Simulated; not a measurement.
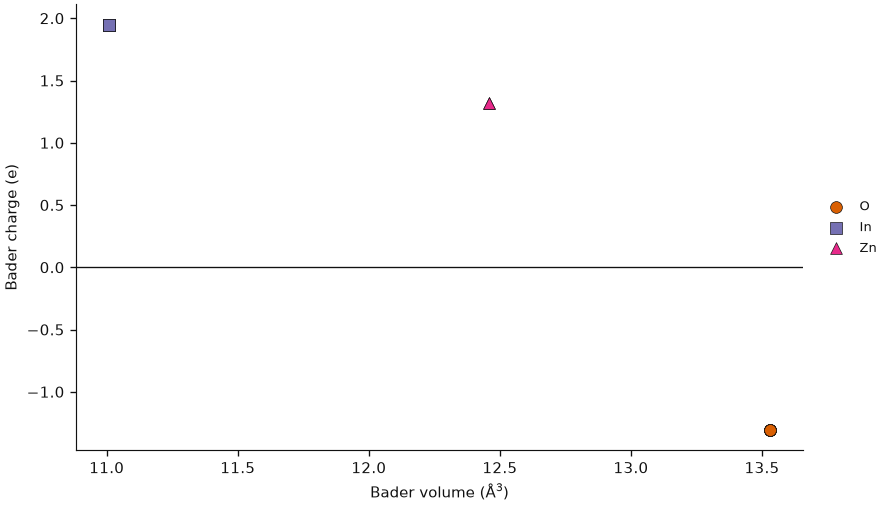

Bader charges of the atoms (positive: electrons lost), against the volumes of their basins.

The material is ZnIn2O4, space group Fd-3m (No. 227), 14 atoms in the cell; a = 6.30 Å, b = 6.30 Å, c = 6.30 Å, α = 60.00°, β = 60.00°, γ = 60.00°.

Level of theory: DFT with r2SCAN, PAW plane waves, no spin polarisation, 5×5×5 k mesh, 500 eV cutoff.

> What are the charges by element?

The Bader charges are In +1.95 e, Zn +1.32 e and O −1.30 e. Summed over the cell, In gives up most (7.8 e) and O takes most (10.4 e).

> Which atoms take the most room?

O has the largest basins, 13.5 Å³ on average, and In the smallest, 11.0 Å³.

The structure was built from a prototype or by substitution, so it need not be a known phase. The atoms aren't at rest in this cell (largest force 1.3 eV/Å), so the relaxed material can differ.

Cost: the run behind this (14 atoms in its input) took 3.6 min (wall time) on one thread (processor not recorded). The program was a development build.
